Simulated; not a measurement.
System: Rh (space group Pm-3m).

Calculation: plane-wave DFT, scalar-relativistic PAW made under PBE with cores redone for the functional, no dispersion; the given relaxed cell is scaled uniformly, energy at zero smearing counts from the unscaled cell, pressure at the given Fermi-Dirac smearing is positive in compression. All runs: no spin polarisation.

```csv
setting,value
wave cutoff,420 eV
smearing width,0.1 eV
k mesh,14×14×14
```

V(given) differs: LDA 15.27 Å³/atom, revPBE 16.60 Å³/atom, PBEsol 15.64 Å³/atom, BLYP 17.26 Å³/atom, RPBE 16.70 Å³/atom.

What does the calculation give for the energy change per atom against V/V(given), with one curve for each functional? The cases: LDA; revPBE; PBEsol; BLYP; RPBE.

The fitted equilibrium volumes, smallest first, are LDA 15.23, PBEsol 15.59, revPBE 16.54, RPBE 16.64, BLYP 17.19 Å³/atom. The fitted bulk moduli, smallest first, are BLYP 155, RPBE 168, revPBE 173, PBEsol 213, LDA 231 GPa.

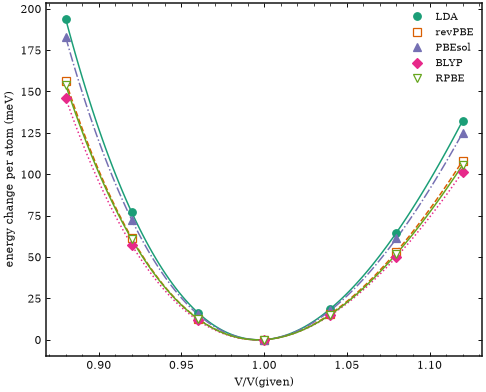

Timing: 35 timed runs behind this took 0.7 to 1.6 s of wall time each (median 0.96 s), on 2 threads of various Arm Neoverse and Intel Xeon processors (where recorded). Some hosts were shared, and the program was a development build.
